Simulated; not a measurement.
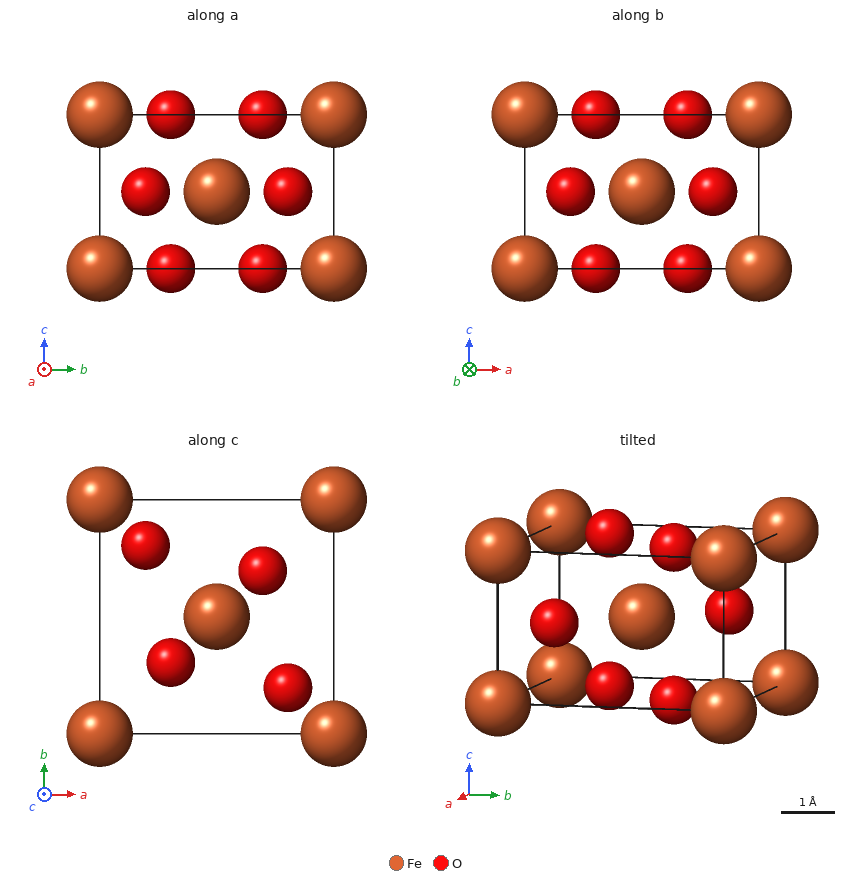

View along the a axis, along the b axis, along the c axis and slightly off an axis, drawn as a spheres-only model. One conventional unit cell is framed, with atoms on its boundary repeated.

Lattice parameters: a = 4.473 Å, b = 4.473 Å, c = 2.941 Å, α = 90.00°, β = 90.00°, γ = 90.00°. Put a along x and b in the xy plane.

Q: From the views, write a POSCAR file, with free fractional coordinates to two decimals.

A:
```
Fe O
1.0
     4.473    0.000    0.000
     0.000    4.473    0.000
     0.000    0.000    2.941
Fe O
2 4
Direct
  0.00 0.00 0.00
  0.50 0.50 0.50
  0.30 0.30 0.00
  0.70 0.70 0.00
  0.80 0.20 0.50
  0.20 0.80 0.50
```

About the cell: it is a generated cell, made by putting these elements into a known structure type (the compound may or may not exist in this form), and it is unrelaxed. It was the input of a calculation with the program.

At this level of theory the cell isn't at rest (stretched, at -4 GPa), so its distances can differ from those at equilibrium, the more so the softer the solid.

Run time: the run behind this (6 atoms in its input) needed 45 s on one thread (processor not recorded). The program was a development build.
